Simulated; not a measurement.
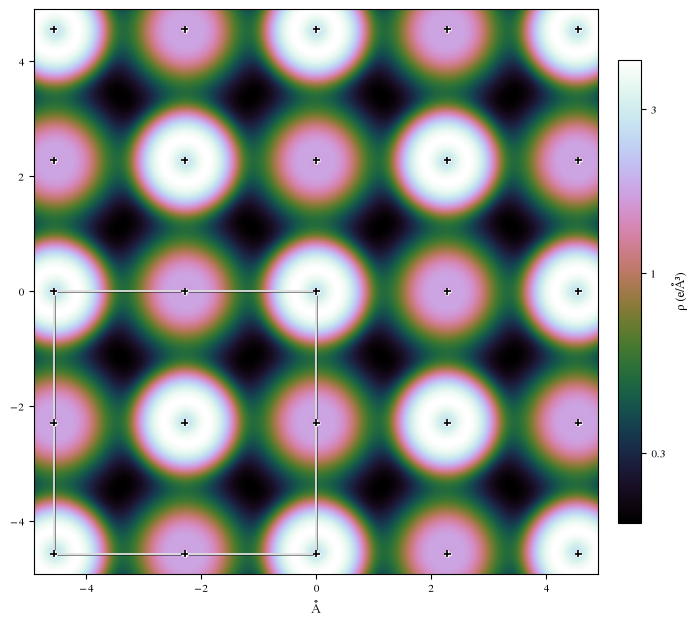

The valence pseudo-density on a plane through atoms (crosses mark nuclei in the plane).

The calculation used an electronic-structure code, DFT PBE, scalar-relativistic, plane waves, PAW.

Candidates:
A. ZrC, a = 4.56 Å, b = 4.56 Å, c = 4.56 Å, α = 90.00°, β = 90.00°, γ = 90.00°. Space group Fm-3m; a generated structure, not necessarily the stable one; changed on purpose from its base cell (volume × 0.91); computed pressure about 25 GPa in this cell.
B. TiOs, a = 3.13 Å, b = 3.13 Å, c = 3.13 Å, α = 90.00°, β = 90.00°, γ = 90.00°. Space group Pm-3m; a generated structure, not necessarily the stable one; changed on purpose from its base cell (volume × 1.03); computed pressure about −7 GPa in this cell; computed without spin polarisation.
C. YbTl3, a = 4.69 Å, b = 4.69 Å, c = 4.69 Å, α = 90.00°, β = 90.00°, γ = 90.00°. Space group Pm-3m; a generated structure, not necessarily the stable one; changed on purpose from its base cell (volume × 0.91); computed pressure about 4 GPa in this cell; computed without spin polarisation; no Hubbard U on the f states and no spin–orbit coupling.

Which system is this?

Candidate A: ZrC on the (001) plane of the conventional cell, which holds Zr and C. Zr–C (2.28 Å): ρ at the midpoint is about 0.51 e/Å³.

Run times: 3 timed runs behind this (PBE single point; inputs of 2 to 4 atoms) took 1.4 to 10 s of wall time each, on one thread of AMD EPYC 9R45 (Zen 5) or Arm Neoverse V1. Launch command: `dft run input.yaml --threads 1 --pin off --max-ram 2560MiB --backend cpu --events-out ev --progress --plain --runs-dir out`. The hosts were shared, so the times are rough. The program was a development build.
